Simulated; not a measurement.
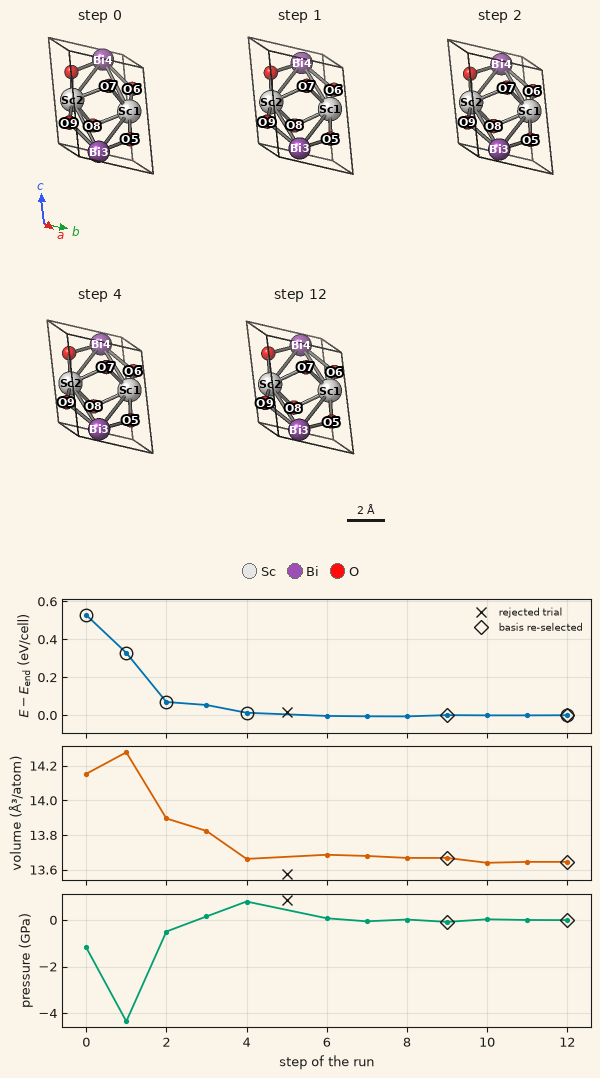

Frames of a relaxation of a crystal of ScBiO$_{3}$ (built on the CoNiO3-2 type type), marked on the history of the run. A ball-and-stick model of the cell of the calculation, seen slightly off an axis.

All numbers below come from DFT, PBEsol, plane waves, PAW. Set-up: plane-wave cutoff 420 eV; k-point mesh 6 × 4 × 4; occupations fermi dirac; smearing width 0.03 eV; no spin polarisation; cell and atoms relaxed; force threshold 0.01 eV/Å; at most 120 steps.

**Describe the path.**

Over 9 accepted moves (12 points after the start) the energy falls by 0.529 eV per cell of the calculation. The largest force component goes from 1.1 to 0.002 eV/Å. Pressure: −1.18 GPa at the start and 0.00 GPa at the end. The line search rejected the trial step at point 5 of the run, counted from 0. The SCF was repeated twice at an unchanged geometry on a basis and grid sized afresh for the cell, which shifted the energy by 6.7 meV per cell of the calculation at most. The largest moves relative to the cell, 0.19 Å, are those of O atoms. Largest moves by element: O 0.19 Å, Sc 0.17 Å, Bi 0.11 Å. Cell: a 5.584 → 5.672 Å (+1.6 %), b 5.585 → 5.673 Å (+1.6 %), c 6.096 → 5.890 Å (−3.4 %), α 90.4° → 90.0°, β 116.8° → 118.8°, γ 119.3° → 120.0°. Volume −3.6 %. Near-neighbour distances that change, for instance: Bi–Sc 3.927 → 3.703 Å, Bi–Sc 3.876 → 3.703 Å, O–Sc 2.206 → 2.078 Å, Bi–Sc 3.827 → 3.702 Å. Among the angles between lasting bonds that change: Sc–O–Bi 121.5° → 111.6°, Sc–O–Bi 121.5° → 111.6°, Sc–O–Bi 119.9° → 111.5°. Within 0.06 Å the space group is P-1 at the start and R-3 at the end; at a tighter tolerance it can be lower. Energy changes below include the shifts from bases selected anew. From step 0 to 1: Bi atoms move most (0.20 Å), volume +0.9 %, energy −0.199 eV per cell of the calculation. From step 1 to 2: O atoms move most (0.07 Å), volume −2.7 %, energy −0.259 eV per cell of the calculation. From step 2 to 4: O atoms move most (0.06 Å), volume −1.7 %, energy −56.7 meV per cell of the calculation. From step 4 to 12: O atoms move most (0.06 Å), volume −0.1 %, energy −13.1 meV per cell of the calculation.

```tsv
step	E − E(0), meV/atom	largest force component, eV/Å	pressure, GPa	volume, Å³/atom	note
0	0.00	1.0868	-1.18	14.154	
1	-19.94	0.8143	-4.35	14.278	
2	-45.87	0.2463	-0.49	13.896	
3	-47.45	0.2063	0.15	13.824	
4	-51.54	0.1034	0.79	13.663	
5	-51.33	0.2237	0.87	13.576	rejected
6	-53.23	0.0332	0.07	13.687	
7	-53.42	0.0030	-0.06	13.680	
8	-53.47	0.0035	0.02	13.668	
9	-52.80	0.0030	-0.08	13.668	same geometry, new basis
10	-52.92	0.0231	0.03	13.640	
11	-52.93	0.0019	0.00	13.646	
12	-52.85	0.0020	0.00	13.646	same geometry, new basis
```

The PBEsol relaxation behind this (10 atoms in its input) needed 2.4 min (wall time) on 4 threads of Arm Neoverse V1, with a peak memory of 0.68 GiB. The command was `dft run input.yaml --threads 4 --pin off --max-ram 4608MiB --backend cpu --events-out ev --progress --plain --runs-dir out`. The host was shared, and the program was a development build.
